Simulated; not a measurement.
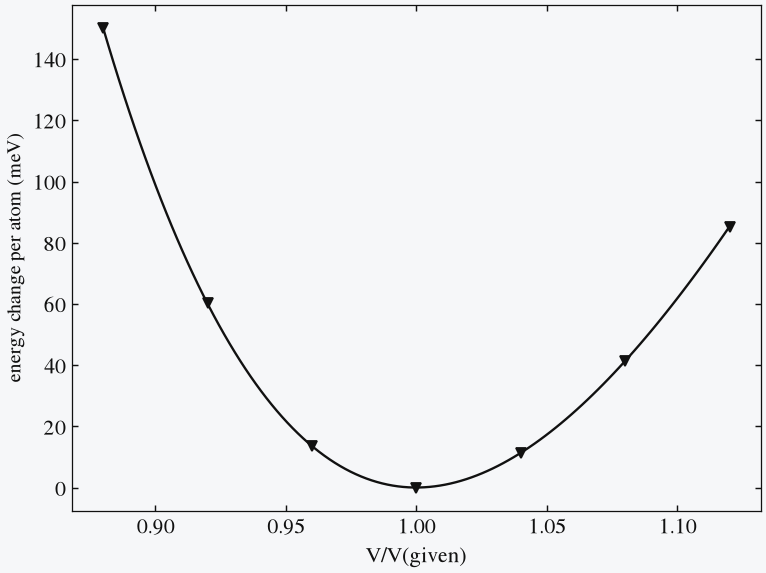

Plotted: energy change per atom against V/V(given) for Au, space group Im-3m (No. 229).

Starting cell:
```cif
data_structure
_symmetry_space_group_name_H-M 'P 1'
_symmetry_Int_Tables_number 1
_cell_length_a 2.8602
_cell_length_b 2.8602
_cell_length_c 2.8602
_cell_angle_alpha 109.471
_cell_angle_beta 109.471
_cell_angle_gamma 109.471
_cell_volume 18.01
loop_
_atom_site_label
_atom_site_type_symbol
_atom_site_fract_x
_atom_site_fract_y
_atom_site_fract_z
_atom_site_occupancy
Au1 Au 0.00000 0.00000 0.00000 1
```

Computed with an electronic-structure code: plane-wave DFT, scalar-relativistic PAW made under PBE with cores redone for the functional, no dispersion; the given relaxed cell is scaled uniformly, energy at zero smearing counts from the unscaled cell, pressure at the given Fermi-Dirac smearing is positive in compression. Level: PBE, no spin polarisation.

wave cutoff 420 eV; smearing width 0.1 eV; k mesh 22×22×22.

V(given) is 18.01 Å³/atom.

From this curve and the settings, what does the calculation give for the pressure at the same points?

The pressure falls from 25.79 GPa at V/V(given) 0.88 to −10.96 GPa at 1.12, and changes sign near 1.00.

```csv
V/V(given),pressure (GPa)
0.88,25.79
0.92,14.81
0.96,6.43
1.00,0.07
1.04,-4.72
1.08,-8.30
1.12,-10.96
```

Cost: 7 timed runs behind this (PBE equation of state) needed 5.5 to 7.2 s of wall time each (median 5.6 s), on one thread (processor not recorded). The program was a development build.
